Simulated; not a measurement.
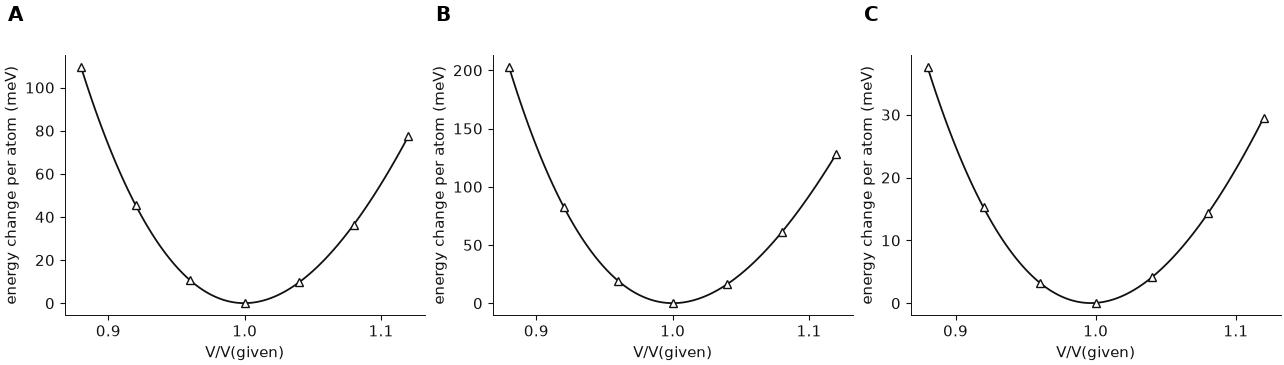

Each panel shows the energy change per atom against V/V(given) for one of these solids: Ru, Fd-3m (No. 227), 19.8 Å³/atom; Ti, P6_3/mmc (No. 194), 17.3 Å³/atom; Yb, Fm-3m (No. 225), 35.2 Å³/atom.

Calculation: plane-wave DFT, scalar-relativistic PAW made under PBE with cores redone for the functional, no dispersion; the given relaxed cell is scaled uniformly, energy at zero smearing counts from the unscaled cell, pressure at the given Fermi-Dirac smearing is positive in compression. Level: r2SCAN, spin-polarised. The state reached is without moments.

Which panel belongs to which solid?

A is Ti (energy change per atom from 0 meV to 109 meV, V0 17.3 Å³/atom, B0 117 GPa); B is Ru (energy change per atom from 0 meV to 203 meV, V0 19.83 Å³/atom, B0 178 GPa); C is Yb (energy change per atom from 0.00 meV to 37.53 meV, V0 35.06 Å³/atom, B0 20.9 GPa).

Cost: 21 timed runs behind this (r2SCAN equation of state) took 8.3 to 18 s of wall time each (median 14 s), on 2 to 4 threads of Intel Xeon 6975P-C (Granite Rapids), where recorded. Some hosts were shared, so the times are rough. The program was a development build.
